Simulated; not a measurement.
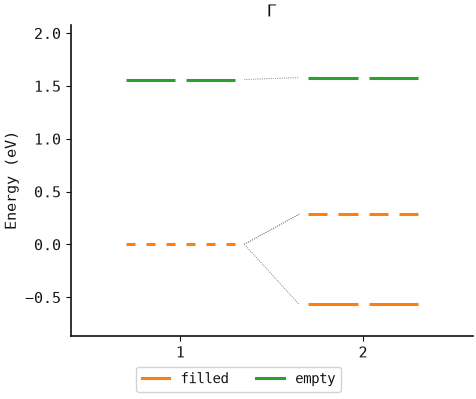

Levels at Γ, each bar one state with spin counted. Zero is the valence top without spin-orbit coupling, and the two sets are aligned on the mean of the six top valence states at Γ.

System: zincblende CdTe, space group F-43m, 2 atoms in the primitive cell, relaxed with r2SCAN, then under −4 % hydrostatic strain; cubic a = 6.298 Å. Run without spin-orbit coupling: r2SCAN, built-in PAW set, 6×6×6 k mesh, 500 eV cutoff, fixed occupations. Run with it: r2SCAN, built-in PAW set, 6×6×6 k mesh, 500 eV cutoff, Fermi-Dirac smearing of 0.02 eV. Neither carries moments.

Which column includes spin-orbit coupling?

Answer. Column 2: it splits levels that are degenerate in column 1.

How does spin-orbit coupling split the valence top at Γ?

Answer. The threefold valence top at Γ (six states with spin) splits into a fourfold level on top and a twofold one 0.85 eV below it, the split-off level.

What happens to the direct gaps?

Answer. The vertical gap goes from 1.56 to 1.29 eV at Γ. A third of the splitting is 0.28 eV, which accounts for the change at Γ: the fourfold level rises by about that much.

And the smallest gap over all k points computed?

Answer. It narrows from 1.56 eV (valence top at Γ, conduction bottom at Γ) to 1.29 eV.

The PAW data sets were made with another functional. LDA, GGA and most meta-GGA functionals understate gaps.

Time and hardware: of two timed runs behind this (inputs of 2 atoms), the shorter took 2.6 s of wall time and the longer 6.6 s, on 2 threads of AMD EPYC 7R13 (Zen 3), plus one NVIDIA H100 GPU for one of the runs. Among them: r2SCAN single point, 2.6 s on 2 threads. The hosts were shared, and the program was a development build.
